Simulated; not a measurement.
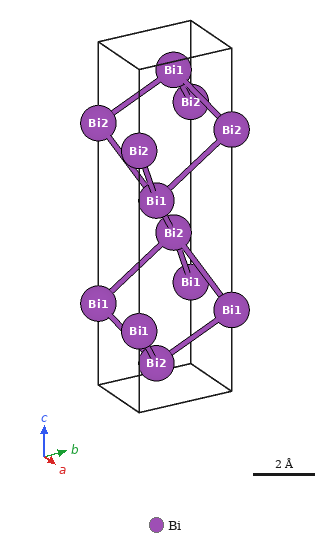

**Figure 1.** The structure (ball-and-stick view of the cell 3 times as large as that of the calculation, set on its symmetry axes, seen slightly off an axis; atoms are numbered from 1 in the order of the input). Near neighbours in the crystal (not all of them lie inside the picture): Bi has 6 Bi at 3.09 to 3.45 Å.

Single-point calculation, with input and output: Bi

Bi (R-3m, 2 atoms in the cell), computed with DFT, PBE, dispersion d3bj, plane waves, PAW, no spin polarisation.

The structure was made by a generator; it need not be a known phase. Figures and captions count atoms from 1; the log counts them from 0 in places.

**Output**
```
Engine: dft, x86_64-unknown-linux-gnu
Pseudopotentials: kind: paw
Pseudopotential: Bi, paw, valence charge 15, recommended cutoff 420 eV (normal), Bi.paw
Functional definition: PBE
  parameter kappa = 0.804
  parameter beta = 0.06672455060314922
  exchange = pbe_x(kappa = kappa, mu = beta*pi^2/3)
  correlation = pbe_c(beta = beta)
Crystal: 2 atoms, lattice volume = 69.163 Å³
Basis set: ecut = 420 eV, 1333 PW (Γ), exchange–correlation on 64×64×64 points (8 copies of the dense FFT grid, shifted against one another)
Bands: 19, of which v1, the nominal top of the filled ones, is band 15 counted from 1 (14 counted from 0)
Symmetry: 12 space group operations
Space group: R-3m (ITA 166), of the structure as read, at distance tolerance 4.1e-5 Å
k-points: 189 of 1728
Non-local potential: Bi, projectors of the file, l = 0: 2, l = 1: 2, l = 2: 2, l = 3: 2
PAW form: soft (Blöchl's): semilocal exchange-correlation on the pseudo side does not see the compensation charge
PAW one-centre angular grid: Bi, 590 points (default); XC on 64 Gauss nodes
Initial density: superposition of atomic densities (neutral atoms: chi_scale 0, normalization atom), corrected by the library's trained network
Initial wavefunctions: pseudopotential atomic-orbital guess
Functional: x = pbe(κ = 0.804, μ = 0.2195149727645171), c = pbe(β = 0.06672455060314922)
SCF iter   1: F=—  HF=-24793.999992 eV  |F-HF|=—  |Δ(HF+E_count)|=         —  Δρ=1.48e-3  dr2=1.34e-3  ethr=1.77e-3  ⟨swp⟩=5.4  Hψ=15491  notcnv=0
preconditioner: auto → Kerker (q_TF=auto, 2.374 Å⁻¹)  [metal: Δε(μ)=0.108 eV  Ē_g=20.375 eV  σ=0.200 eV  W_gap=0.30  n_scr=14 (ndim 8)  ℏωp=24.5 eV  f_vac=0.002  D(μ)=0.25/eV (n_scr^D=0)]
SCF iter   2: F=—  HF=-24793.999537 eV  |F-HF|=—  |Δ(HF+E_count)|=   4.55e-4  Δρ=8.96e-4  dr2=4.20e-4  ethr=4.47e-6  ⟨swp⟩=2.8  Hψ=8268  notcnv=0
SCF iter   3: F=—  HF=-24793.999666 eV  |F-HF|=—  |Δ(HF+E_count)|=   1.29e-4  Δρ=2.83e-4  dr2=4.02e-5  ethr=1.40e-6  ⟨swp⟩=2.0  Hψ=6429  notcnv=0
SCF iter   4: F=—  HF=-24793.999673 eV  |F-HF|=—  |Δ(HF+E_count)|=   6.37e-6  Δρ=1.20e-4  dr2=1.02e-5  ethr=1.34e-7  ⟨swp⟩=3.0  Hψ=6812  notcnv=0
SCF iter   5: F=—  HF=-24793.999676 eV  |F-HF|=—  |Δ(HF+E_count)|=   3.54e-6  Δρ=3.07e-5  dr2=1.11e-6  ethr=3.39e-8  ⟨swp⟩=2.4  Hψ=6431  notcnv=0
SCF iter   6: F=-24793.999676 eV  HF=-24793.999676 eV  |F-HF|=1.43e-8  |Δ(HF+E_count)|=   1.48e-7  Δρ=8.42e-6  dr2=7.68e-8  ethr=3.33e-10  ⟨swp⟩=4.8  Hψ=18551  notcnv=0
SCF 1 converged in 6 iterations: F = -24793.999676 eV  dr2 = 7.68e-8
  greatest PAW one-centre occupation: 0.987 electrons in one spin orbital (limit 2), on the Bi atom at site 1 (counted from 0), in its partial waves of l = 2
```

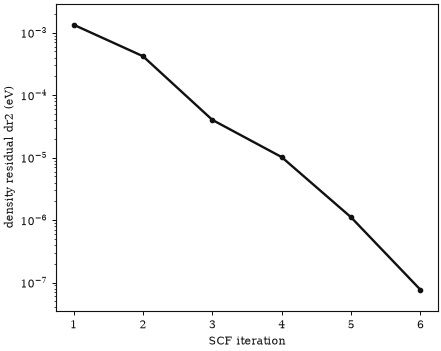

**Figure 2.** Convergence of the self-consistent field: density residual dr2 against the SCF iteration. The residual falls at every step.

```
SCF converged after 6 iterations
Free energy (F): -24793.999676 eV
Harris-Foulkes:  -24793.999676 eV  (|F-HF|=1.43e-8)
Internal energy: -24793.994694 eV  (E = F + TS)
E sigma→0 (E₀):  -24793.997185 eV
Entropy (-TS):   -0.004983 eV (-2.491 meV/atom)
Fermi energy:    10.012693 eV
--- Per-component energies (eV) ---
  E_band       = -210.759017
  E_kinetic    = 605.218371
  E_local      = -3077.896683  (includes V_loc(G=0)·N_el)
  E_nonlocal   = 1118.974256
  E_hartree    = 1001.765294
  E_xc         = -302.498871
  E_vxc        = -288.463443  (∫ρ·V_xc dr)
  E_paw        = -21326.414846  (= ΣΔE_a)
  E_vpaw       = -572.131650  (= ΣTr[D̂ρ^β])
  E_aug_tail   = -0.000877  (compensation charges beyond the density's cutoff)
  E_ewald      = -2812.217548
  E_disp       = -0.923790  (pairwise vdW)
  E_smearing   = -0.004983  (= −TS)
  E_closure    = -0.000000  (closes the sum)
  Σ components = -24793.999676   (vs F -24793.999676, Δ=0.00e0)
--- Forces (eV/Å), atoms counted from 1 ---
  atom   1  Bi     0.00000000     0.00000000     0.00437568
  atom   2  Bi    -0.00000000    -0.00000000    -0.00437568
  max |Σ_I F_I| component: 1.85e-17 eV/Å
--- Stress (GPa, compression-positive) ---
        0.001396       0.000000      -0.000000
        0.000000       0.001396      -0.000000
       -0.000000      -0.000000       0.002537
  P = ⅓ Tr σ = 0.0018 GPa (0.018 kbar)
--- Band table (eV; the first three rows and the last of 189) ---
  k-point 0: bands = ["-12.9817", "-12.9817", "-12.8281", "-12.8281", "-12.8174", "-12.6400", "-12.6332", "-12.6332", "-12.5062", "-12.5062", "-3.1680", "2.5797", "8.4654", "8.7331", "8.7331", "12.7251", "13.0163", "13.0163", "15.4784"]
  k-point 1: bands = ["-12.9758", "-12.9748", "-12.8255", "-12.8243", "-12.8139", "-12.6432", "-12.6364", "-12.6357", "-12.5138", "-12.5126", "-3.1018", "2.4172", "8.5006", "8.7363", "8.7488", "12.5619", "12.6816", "12.8224", "15.2151"]
  k-point 2: bands = ["-12.9587", "-12.9547", "-12.8184", "-12.8131", "-12.8034", "-12.6532", "-12.6458", "-12.6422", "-12.5358", "-12.5309", "-2.9045", "1.9714", "8.5716", "8.7513", "8.8134", "11.8904", "12.2312", "12.3458", "14.9930"]
  k-point 188: bands = ["-12.8664", "-12.8664", "-12.7822", "-12.7822", "-12.7663", "-12.6879", "-12.6709", "-12.6709", "-12.6328", "-12.6328", "-1.7378", "-0.1599", "9.1749", "9.4485", "9.4485", "10.4887", "10.4887", "10.5351", "17.2565"]
```

This output came from the following input.

**Input**
```yaml
crystal:
  lattice:
    - [2.2665920891, 1.3086175528, 3.8863021554]
    - [-2.2665920891, 1.3086175528, 3.8863021554]
    - [0.0, -2.6172351056, 3.8863021554]
  atoms:
    - { symbol: Bi, position: [0.2370960679, 0.2370960679, 0.2370960679] }
    - { symbol: Bi, position: [0.7629039321, 0.7629039321, 0.7629039321] }
basis:
  ecutwfc: 420
kpoints:
  mp_grid: { grid: [12, 12, 12] }
hamiltonian:
  xc: pbe
  dispersion: d3bj
scf:
  occupations: { method: gaussian, width: 0.2 }
output:
  forces: true
  eigenvalues: true
  stress: true
```

Run as:
```bash
dft run input.yaml --threads 8 --pin off --max-ram 14336MiB --backend cpu --events-out ev --progress --plain --runs-dir out
```

**Summary**

- outcome: converged
- space group (tolerance 0.01 Å): R-3m (166)
- electrons treated: 30
- free energy: −24793.9997 eV
- Fermi energy: 10.013 eV
- gap on the k-point mesh: none (metallic)
- pressure: 0.00 GPa
- largest force (length of the vector): 0.004 eV/Å
- hardware: 8 threads of Intel Xeon (Emerald Rapids), 450 GiB of memory available, shared host
- wall time: 2.5 s (CPU time 15 s)
- peak memory: 0.65 GiB

Settings noted for this run: scf.occupations.width set to 0.2 (from 0.1). These settings are looser than, or depart from, a standard set-up, so the numbers are not reference values for this system. Spin–orbit coupling is left out, which matters for Bi.
